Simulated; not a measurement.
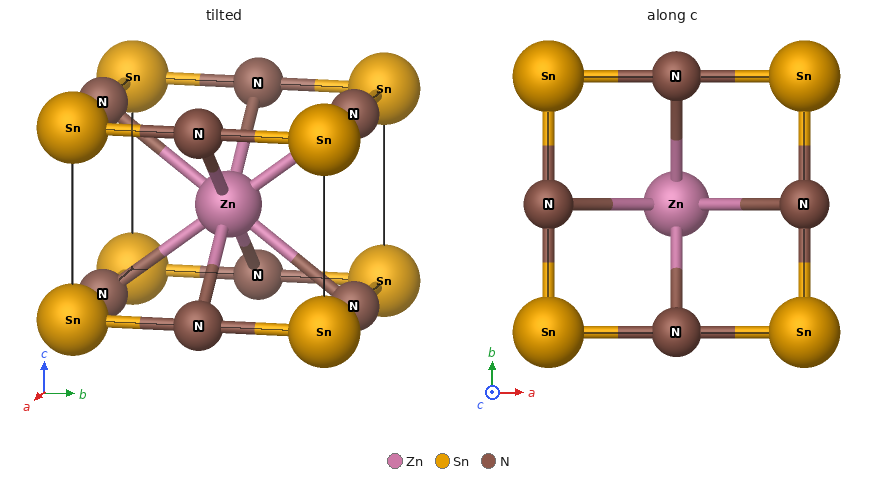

Structure drawing (ball-and-stick), viewed slightly off an axis and along the c axis. The outline marks the conventional unit cell. Cell: a = 4.15 Å, b = 4.15 Å, c = 3.15 Å, α = 90.00°, β = 90.00°, γ = 90.00°.

The structure was taken from a structure type filled with these elements by a generator (whether the compound takes this form wasn't checked). Earlier steps of the study may have refined or changed the cell and positions. The program was used for an electronic-structure calculation on it.

Q: Characterise what is shown.

A: It has the composition ZnSnN₂. The space group is P4/mmm (No. 123); the lattice is primitive tetragonal. Counting shared atoms by their share gives 1 Zn, 1 Sn, 2 N, or 4 atoms. Zn sits among eight N in a cubic arrangement at about 2.6 Å. Sn is linked to four N in a square planar arrangement at about 2.1 Å. N is coordinated by four Zn and two Sn in a distorted octahedral arrangement (about 2.6 Å to Zn, 2.1 Å to Sn). The bonds build a three-dimensional framework.

The calculation used an electronic-structure code, DFT PBE, scalar-relativistic, plane waves, PAW, with plane-wave cutoff 420 eV, k-points on a 12×12×14 grid, Gaussian smearing of 0.1 eV, no spin polarisation.

Q: What is the electronic character?

A: A metal: bands cross the Fermi level.

Q: Predict the Bader charges.

A: Zn +0.99 e; Sn +1.69 e; N -1.34 e.

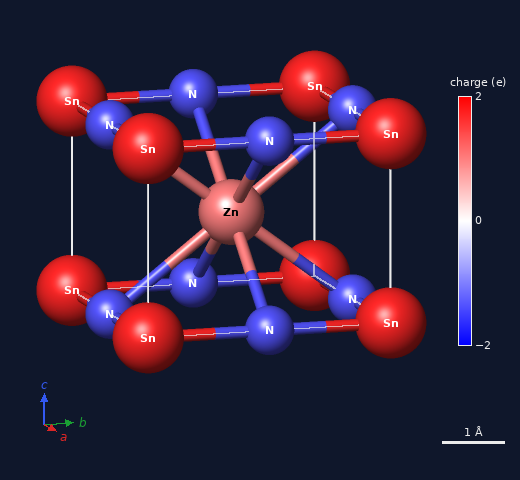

The atoms coloured by those charges. The run's cell of 4 atoms is drawn.

Q: Does the calculation find this structure at rest?

A: Yes. All forces vanish to within 0.01 eV/Å. The pressure is 0.0 GPa, close to zero.

Timing: the PBE single point behind this (4 atoms in its input) needed 91 s (wall time) on one thread of Intel Xeon at 2.7 GHz, with a peak memory of 0.62 GiB. The command was `dft run input.yaml --threads 1 --pin off --max-ram 2560MiB --backend cpu --events-out ev --progress --plain --runs-dir out`. The host was shared with other jobs. The program was a development build.
